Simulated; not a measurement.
System: Sr.

Computed with an electronic-structure code: a formula put on the sites of a structure type, uncorrected energy per atom over the elements' standard states (H N O F Cl as gases), plane-wave PAW DFT, cell and atoms relaxed at 0 K and 0 GPa, spin start parallel or as listed, metals to 4 meV/atom. Level: PBEsol, no spin polarisation.

- wave cutoff: 420 eV

The names give the starting types; a cell can relax into another structure.

Describe the result: the energy above the element's standard state of each starting structure type. The cases: simple cubic; indium (bct); grey arsenic (A7); alpha-mercury type.

The same space group, volume and energy are reached by indium (bct), alpha-mercury type and grey arsenic (A7) (No. 225). The lowest are indium (bct), grey arsenic (A7) and alpha-mercury type, which are equal within what the calculation resolves; simple cubic is 0.386 eV/atom higher.

```
starting structure type  energy above the element's standard state (eV/atom)  volume per atom (Å³)  final space group number
           simple cubic                                                0.385                 52.73                       221
           indium (bct)                                               -0.001                 51.92                       225
      grey arsenic (A7)                                               -0.001                 51.86                       225
     alpha-mercury type                                               -0.001                 51.96                       225
```

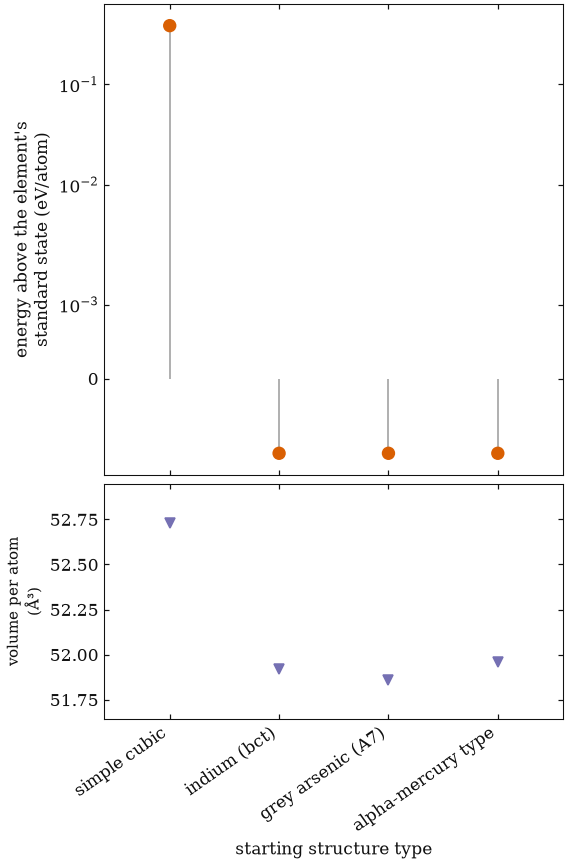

The energy axis is linear near zero and logarithmic beyond.

Run times: 4 timed runs behind this (PBEsol cell relaxation) needed 7.3 to 60 s of wall time each, on one thread (processor not recorded). The program was a development build.
